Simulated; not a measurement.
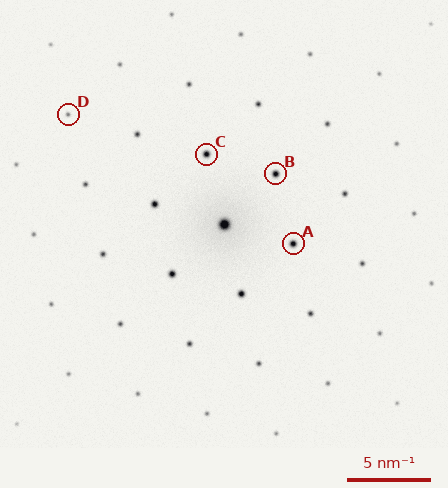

The pattern is a kinematic simulation for 300 kV electrons (no multiple scattering; isotropic B = 1 Å²). The zone axis points towards the electron source and the pattern is seen from the source side.

The sample is Ba, space group Fm-3m (No. 225), a = 6.52 Å. Structure: the input geometry of an electronic-structure calculation (not necessarily at equilibrium); the starting structure was generated, so it need not be a known form of this composition.

| atom | site | symmetry | x | y | z |
| --- | --- | --- | --- | --- | --- |
| Ba | 4a | m-3m | 0.0000 | 0.0000 | 0.0000 |

Spot A is indexed -2 2 0 and spot B -2 0 2.

Q: Index the other marked spots.

A: C = −A + B = 0 -2 2 (d = 2.305 Å). D = −3A + B = 4 -6 2 (d = 0.871 Å).

Q: Give [uvw].

A: The cross product of A and B is parallel to [111]; every spot obeys hu + kv + lw = 0.

Q: What are the spacings of A and B and the angle between them?

A: d(A) = 2.305 Å, d(B) = 2.305 Å, and the angle is 60.0°.

The calculation behind this took 2 s (wall time) on 2 threads of Intel Xeon Platinum 8488C (Sapphire Rapids). The command was `dft run input.yaml --threads 2 --pin off --max-ram 5120MiB --backend cpu --events-out ev --progress --plain --runs-dir out`. The host was shared with other jobs. The program was a development build.
